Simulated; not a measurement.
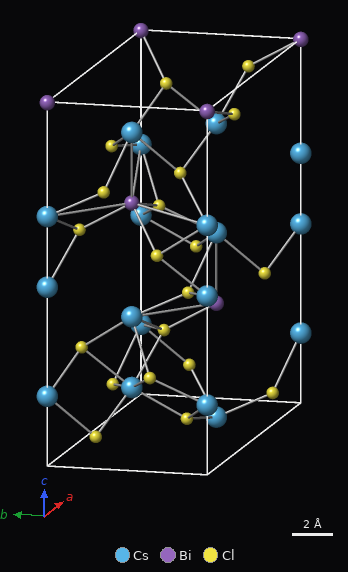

This is the input geometry for a relaxation of crystalline Cs3BiCl6 (built on the Na3GdBr6-146 type type). A ball-and-stick model of the conventional cell (3 times the calculation's cell), seen from a free direction. Lengths and directions refer to the drawn axes.

These are results of DFT, PBEsol, plane waves, PAW, not measurements.

Input file:
```yaml
crystal:
  lattice:
    - [4.0960728, 2.36486873, 7.42612586]
    - [-4.0960728, 2.36486873, 7.42612586]
    - [0.0, -4.72973746, 7.42612586]
  atoms:
    - { symbol: Cs, position: [0.68524909, 0.68524909, 0.68524909] }
    - { symbol: Cs, position: [0.49118748, 0.49118748, 0.49118748] }
    - { symbol: Cs, position: [0.1916228, 0.1916228, 0.1916228] }
    - { symbol: Bi, position: [0.99786387, 0.99786387, 0.99786387] }
    - { symbol: Cl, position: [0.61172669, 0.89383385, 0.26195337] }
    - { symbol: Cl, position: [0.26195337, 0.61172669, 0.89383385] }
    - { symbol: Cl, position: [0.89383385, 0.26195337, 0.61172669] }
    - { symbol: Cl, position: [0.08876982, 0.78363886, 0.38895516] }
    - { symbol: Cl, position: [0.78363886, 0.38895516, 0.08876982] }
    - { symbol: Cl, position: [0.38895516, 0.08876982, 0.78363886] }
kpoints:
  mp_grid: { grid: [4, 4, 4] }
hamiltonian:
  xc: pbesol
scf:
  occupations: { method: fermi_dirac, width: 0.03 }
relax:
  f_tol: 0.01
  cell: {}
  max_steps: 120
```

Run as
```bash
dft run input.yaml --threads 4 --pin off --max-ram 4608MiB --backend cpu --events-out ev --progress --plain --runs-dir out
```

### Predict the outcome.

After 8 accepted moves (10 points after the start) the energy has fallen by 264 meV per atom. Largest force component: 1.3 eV/Å at the start, 0.0056 eV/Å at the end. Pressure: −2.14 GPa at the start and 0.02 GPa at the end. The line search rejected the trial step at point 8 of the run, counted from 0. At 1 point the geometry stayed and the basis and grid were re-selected for the new cell (energy shift of 0.1 meV per atom at most each time). The largest moves relative to the cell, 0.53 Å, are those of Cl8, Cl9 and Cl10. Cl10 goes roughly along [−3 −1 −1]. By element the largest moves are Cl 0.53 Å, Cs 0.45 Å, Bi 0.09 Å. The volume changes by −7.9 %, with a = b 8.192 → 8.217 Å (+0.3 %), c 22.278 → 20.397 Å (−8.4 %). Among the contacts that change: Bi4–Cl10 3.178 → 2.698 Å, Bi4–Cl5 3.155 → 2.732 Å, Cs1–Cl5 3.362 → 3.559 Å, Cs3–Cl5 3.270 → 3.456 Å. Among the angles between lasting bonds that change: Cl5–Cs1–Cl9 166.8° → 145.9°, Cl5–Cs1–Cl8 83.2° → 65.2°, Cs1–Cl10–Cs2 120.5° → 103.9°. The space group stays R3 (No. 146). The run took 69 s on 4 threads of Arm Neoverse V2 (shared host), peak memory 0.98 GiB.

Final geometry:

```
CELL_PARAMETERS angstrom
4.10834 2.37195 6.79885
-4.10834 2.37195 6.79885
0.00000 -4.74391 6.79885
ATOMIC_POSITIONS crystal
Cs 0.70593 0.70593 0.70593
Cs 0.48676 0.48676 0.48676
Cs 0.21344 0.21344 0.21344
Bi 0.99344 0.99344 0.99344
Cl 0.67516 0.86294 0.23211
Cl 0.23211 0.67516 0.86294
Cl 0.86294 0.23211 0.67516
Cl 0.11432 0.79914 0.31155
Cl 0.79914 0.31155 0.11432
Cl 0.31155 0.11432 0.79914
```

After the run, drawn alike:

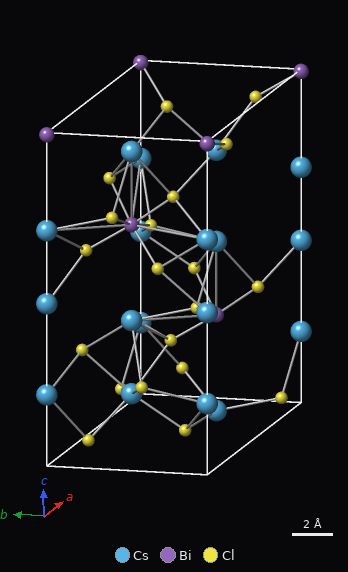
